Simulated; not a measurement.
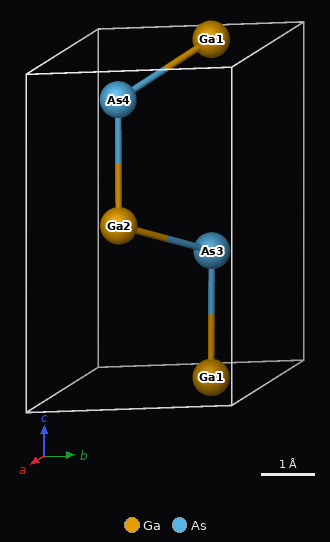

Figure 1. The structure as given in the input (ball-and-stick view of the cell of the calculation, seen slightly off an axis; atoms are numbered from 1 in the order of the input). Near neighbours in the crystal (not all of them lie inside the picture): Ga has 4 As at 2.44 to 2.46 Å; As has 4 Ga at 2.44 to 2.46 Å.

## What a change does: band-structure calculation on GaAs

System: GaAs (4 atoms in the cell).
Method of run A: DFT, r2SCAN, plane waves, PAW, no spin polarisation.

The structure was built on a prototype by a generator. The geometry comes from this level: r2SCAN (a point of a series of strains). Text and figures count atoms from 1; the logs count them from 0 in places.

Input, run A:
```yaml
crystal:
  lattice:
    - [3.9943924269, 0.0599158864, 0.0]
    - [-1.9453075337, 3.4292873712, 0.0]
    - [0.0, 0.0, 6.5845663695]
  atoms:
    - { symbol: Ga, position: [0.3345073041, 0.6665813315, 0.0005747142] }
    - { symbol: Ga, position: [0.6654926959, 0.3334186685, 0.5005747142] }
    - { symbol: As, position: [0.3270383094, 0.6669753234, 0.3744252858] }
    - { symbol: As, position: [0.6729616906, 0.3330246766, 0.8744252858] }
kpoints:
  mp_grid: { grid: [12, 12, 4] }
  band_path:
    path:
      - [0.0, 0.0, 0.0]
      - [0.5, 0.0, 0.0]
      - [0.3333333333, 0.3333333333, 0.0]
      - [0.0, 0.0, 0.5]
      - [0.5, 0.0, 0.5]
      - [0.3333333333, 0.3333333333, 0.5]
    npoints: 1
hamiltonian:
  xc: r2scan
scf:
  occupations: { method: fixed }
  n_extra_bands: 5
output:
  forces: true
  stress: true
  eigenvalues: true
```

Launched with:
```bash
dft run input.yaml --threads 2 --pin off --max-ram 2211MiB --backend cpu --events-out ev --progress --plain --runs-dir out
```

Hardware: 2 threads of Intel Xeon @ 2.50GHz (Skylake/Cascade Lake), 64 GiB of memory available, shared host.

Output, shortened to warnings, some set-up lines, iterations and results (run A):
```
Basis set: ecut = 500 eV, 2301 PW (Γ), exchange–correlation on 120×120×200 points (64 copies of the dense FFT grid, shifted against one another)
Symmetry: 2 space group operations
k-points: 222 of 576 (time reversal used)
Initial density: superposition of atomic densities (neutral atoms: chi_scale 0, normalization atom), corrected by the library's trained network
[...]
SCF iter   1: F=—  HF=-17311.438695 eV  |F-HF|=—  |Δ(HF+E_count)|=         —  Δρ=8.07e-3  dr2=2.22e-2  dr2_τ=8.69e-3  ethr=1.77e-3  ⟨swp⟩=4.8  Hψ=24624  notcnv=0  defer=609
SCF iter   2: F=—  HF=-17311.456698 eV  |F-HF|=—  |Δ(HF+E_count)|=   1.80e-2  Δρ=2.08e-3  dr2=2.26e-3  dr2_τ=7.57e-5  ethr=3.96e-5  ⟨swp⟩=3.0  Hψ=16179  notcnv=0  defer=666
SCF iter   3: F=—  HF=-17311.456450 eV  |F-HF|=—  |Δ(HF+E_count)|=   2.48e-4  Δρ=1.80e-3  dr2=1.25e-3  dr2_τ=7.08e-6  ethr=4.03e-6  ⟨swp⟩=2.0  Hψ=11544  notcnv=0  defer=666
SCF iter   4: F=—  HF=-17311.456691 eV  |F-HF|=—  |Δ(HF+E_count)|=   2.41e-4  Δρ=2.94e-4  dr2=5.77e-5  dr2_τ=1.28e-6  ethr=2.23e-6  ⟨swp⟩=3.0  Hψ=13764  notcnv=0  defer=666
SCF iter   5: F=—  HF=-17311.456667 eV  |F-HF|=—  |Δ(HF+E_count)|=   2.36e-5  Δρ=9.73e-5  dr2=5.76e-6  dr2_τ=1.85e-7  ethr=1.03e-7  ⟨swp⟩=2.0  Hψ=13320  notcnv=0  defer=247
SCF iter   6: F=—  HF=-17311.456674 eV  |F-HF|=—  |Δ(HF+E_count)|=   6.95e-6  Δρ=3.52e-5  dr2=1.45e-6  dr2_τ=1.46e-8  ethr=1.03e-8  ⟨swp⟩=2.0  Hψ=11099  notcnv=0  defer=243
SCF iter   7: F=—  HF=-17311.456675 eV  |F-HF|=—  |Δ(HF+E_count)|=   1.04e-6  Δρ=9.51e-6  dr2=1.36e-7  dr2_τ=5.96e-10  ethr=2.59e-9  ⟨swp⟩=2.0  Hψ=8880  notcnv=0  defer=258
SCF iter   8: F=-17311.456675 eV  HF=-17311.456675 eV  |F-HF|=2.18e-11  |Δ(HF+E_count)|=   1.42e-8  Δρ=8.86e-7  dr2=7.90e-10  dr2_τ=1.02e-11  ethr=1.79e-10  ⟨swp⟩=9.5  …
SCF 1 converged in 8 iterations: F = -17311.456675 eV  dr2 = 7.90e-10
NSCF: frozen V_eff on 6 k-points
SCF converged after 8 iterations
Free energy (F): -17311.456675 eV
Harris-Foulkes:  -17311.456675 eV  (|F-HF|=2.18e-11)
Internal energy: -17311.456675 eV  (E = F + TS)
E sigma→0 (E₀):  -17311.456675 eV
Fermi energy:    8.043468 eV
--- Per-component energies (eV) ---
  E_band       = -666.491596
  E_kinetic    = 436.894418
  E_local      = -7871.382304  (includes V_loc(G=0)·N_el)
  E_nonlocal   = -485.691767
  E_hartree    = 3968.918157
  E_xc         = -273.058998
  E_vxc        = -287.595793  (∫ρ·V_xc dr)
  E_paw        = -7704.178801  (= ΣΔE_a)
  E_vpaw       = -411.562290  (= ΣTr[D̂ρ^β])
  E_aug_tail   = -0.000090  (compensation charges beyond the density's cutoff)
  E_vtau       = 15.011510  (kinetic-family band-sum trace: ∫τ·v_τ [+ j·A + Jᵃ·Aᵃ] dr)
  E_ewald      = -5378.736335
  E_core_change = -4.220955  (= ΣΔE_core)
  E_smearing   = -0.000000  (= −TS)
  E_closure    = 0.000000  (closes the sum)
  Σ components = -17311.456675   (vs F -17311.456675, Δ=0.00e0)
--- Forces (eV/Å), atoms counted from 1 ---
  atom   1  Ga    -0.00272412    -0.00026765    -0.00077256
  atom   2  Ga     0.00272412     0.00026765    -0.00077256
  atom   3  As    -0.00201348     0.00012761     0.00076911
  atom   4  As     0.00201348    -0.00012761     0.00076911
  max |Σ_I F_I| component: 6.89e-6 eV/Å
--- Stress (GPa, compression-positive) ---
       -0.029737      -1.443645       0.000000
       -1.443645       0.059763       0.000000
        0.000000       0.000000       0.035179
  P = ⅓ Tr σ = 0.0217 GPa (0.217 kbar)
```

The input of run B differs as follows (lines with − go, lines with + come):
```diff
-  xc: r2scan
+  xc: pbe
-  occupations: { method: fixed }
+  occupations: { method: fermi_dirac, width: 0.02 }
```

How does run B compare with run A?

The total energies belong to different methods, so their difference says nothing on which is more stable or more accurate. The gap on the mesh goes from 0.86 to 0.37 eV. The pressure goes from 0.02 to 2.76 GPa. The functional changes from r2SCAN to PBE. The SCF takes 6 iterations against 8. The default cutoff goes from 500 to 420 eV with the change. The plane waves at Γ go from 2301 to 1783. On the same kind of shared host run B took about 0.37 times as long.

Output, shortened to warnings, some set-up lines, iterations and results (run B):
```
Basis set: ecut = 420 eV, 1783 PW (Γ), exchange–correlation on 54×54×90 points (8 copies of the dense FFT grid, shifted against one another)
Symmetry: 2 space group operations
k-points: 222 of 576 (time reversal used)
Initial density: superposition of atomic densities (neutral atoms: chi_scale 0, normalization atom), corrected by the library's trained network
[...]
SCF iter   1: F=—  HF=-17279.633447 eV  |F-HF|=—  |Δ(HF+E_count)|=         —  Δρ=1.59e-3  dr2=3.77e-3  ethr=1.77e-3  ⟨swp⟩=6.1  Hψ=27108  notcnv=0
SCF iter   2: F=—  HF=-17279.631362 eV  |F-HF|=—  |Δ(HF+E_count)|=   2.08e-3  Δρ=8.78e-4  dr2=8.74e-4  ethr=6.73e-6  ⟨swp⟩=2.0  Hψ=13987  notcnv=0  defer=221
SCF iter   3: F=—  HF=-17279.631243 eV  |F-HF|=—  |Δ(HF+E_count)|=   1.19e-4  Δρ=3.78e-4  dr2=2.04e-4  ethr=1.56e-6  ⟨swp⟩=2.0  Hψ=11092  notcnv=0  defer=221
SCF iter   4: F=—  HF=-17279.631269 eV  |F-HF|=—  |Δ(HF+E_count)|=   2.59e-5  Δρ=1.62e-4  dr2=2.58e-5  ethr=3.65e-7  ⟨swp⟩=2.0  Hψ=8880  notcnv=0  defer=221
SCF iter   5: F=—  HF=-17279.631280 eV  |F-HF|=—  |Δ(HF+E_count)|=   1.02e-5  Δρ=4.52e-5  dr2=2.21e-6  ethr=4.61e-8  ⟨swp⟩=2.0  Hψ=11101  notcnv=0  defer=221
SCF iter   6: F=-17279.631281 eV  HF=-17279.631281 eV  |F-HF|=7.32e-8  |Δ(HF+E_count)|=   1.59e-6  Δρ=1.01e-5  dr2=7.88e-8  ethr=1.79e-10  ⟨swp⟩=6.3  Hψ=35510  notcnv=0
SCF 1 converged in 6 iterations: F = -17279.631281 eV  dr2 = 7.88e-8
NSCF: frozen V_eff on 6 k-points
SCF converged after 6 iterations
Free energy (F): -17279.631281 eV
Harris-Foulkes:  -17279.631281 eV  (|F-HF|=7.32e-8)
Internal energy: -17279.631281 eV  (E = F + TS)
E sigma→0 (E₀):  -17279.631281 eV
Entropy (-TS):   -0.000000 eV (-0.000 meV/atom)
Fermi energy:    8.464520 eV
--- Per-component energies (eV) ---
  E_band       = -628.285584
  E_kinetic    = 438.613948
  E_local      = -7863.834460  (includes V_loc(G=0)·N_el)
  E_nonlocal   = -491.461217
  E_hartree    = 3961.283202
  E_xc         = -296.772911
  E_vxc        = -274.773141  (∫ρ·V_xc dr)
  E_paw        = -7648.723286  (= ΣΔE_a)
  E_vpaw       = -359.409912  (= ΣTr[D̂ρ^β])
  E_aug_tail   = -0.000221  (compensation charges beyond the density's cutoff)
  E_ewald      = -5378.736335
  E_smearing   = -0.000000  (= −TS)
  E_closure    = 0.000000  (closes the sum)
  Σ components = -17279.631281   (vs F -17279.631281, Δ=0.00e0)
--- Forces (eV/Å), atoms counted from 1 ---
  atom   1  Ga    -0.01471530    -0.00038061     0.00212102
  atom   2  Ga     0.01471530     0.00038061     0.00212102
  atom   3  As    -0.01875555     0.00013337    -0.00213254
  atom   4  As     0.01875555    -0.00013337    -0.00213254
  max |Σ_I F_I| component: 2.30e-5 eV/Å
--- Stress (GPa, compression-positive) ---
        2.722257      -1.327331       0.000000
       -1.327331       2.804089      -0.000000
        0.000000      -0.000000       2.743139
  P = ⅓ Tr σ = 2.7565 GPa (27.565 kbar)
```

The two runs side by side:

| quantity | run A | run B |
| --- | --- | --- |
| outcome | converged | converged |
| free energy per atom (eV) | −4327.8642 | −4319.9078 |
| gap on the mesh (eV) | 0.86 | 0.37 |
| pressure (GPa) | 0.02 | 2.76 |
| largest force (eV/Å) | 0.003 | 0.019 |
| SCF iterations | 8 | 6 |
| irreducible k-points | 222 | 222 |
| plane waves at Γ | 2301 | 1783 |
| wall time (shared host) | 83 s | 30 s |
